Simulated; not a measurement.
System: YRh₂.

How it was computed, with an electronic-structure code: a formula put on the sites of a structure type, uncorrected energy per atom over the elements' standard states (H N O F Cl as gases), plane-wave PAW DFT, cell and atoms relaxed at 0 K and 0 GPa, spin start parallel or as listed, metals to 4 meV/atom. Level: PBE, no spin polarisation.

- wave cutoff: 420 eV

The names give the starting types; a cell can relax into another structure.

Predict the formation energy of each starting structure type. The cases: fluorite type; AlB2 type; anatase type.

The lowest is AlB2 type, at −0.485 eV/atom; the next, anatase type, is 0.397 eV/atom higher.

| starting structure type | formation energy (eV/atom) | volume per atom (Å³) | final space group number |
| --- | --- | --- | --- |
| fluorite type | 0.085 | 20.74 | 225 |
| AlB2 type | −0.485 | 18.80 | 191 |
| anatase type | −0.088 | 19.13 | 141 |

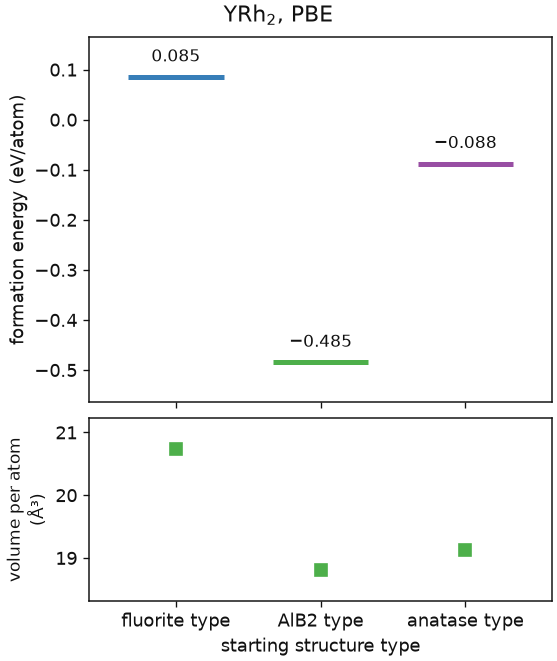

Run times: 3 timed runs behind this (PBE cell relaxation; inputs of 3 to 6 atoms) needed 14 to 96 s of wall time each, on one thread of Intel Xeon Platinum 8488C (Sapphire Rapids). The hosts were shared, and the program was a development build.
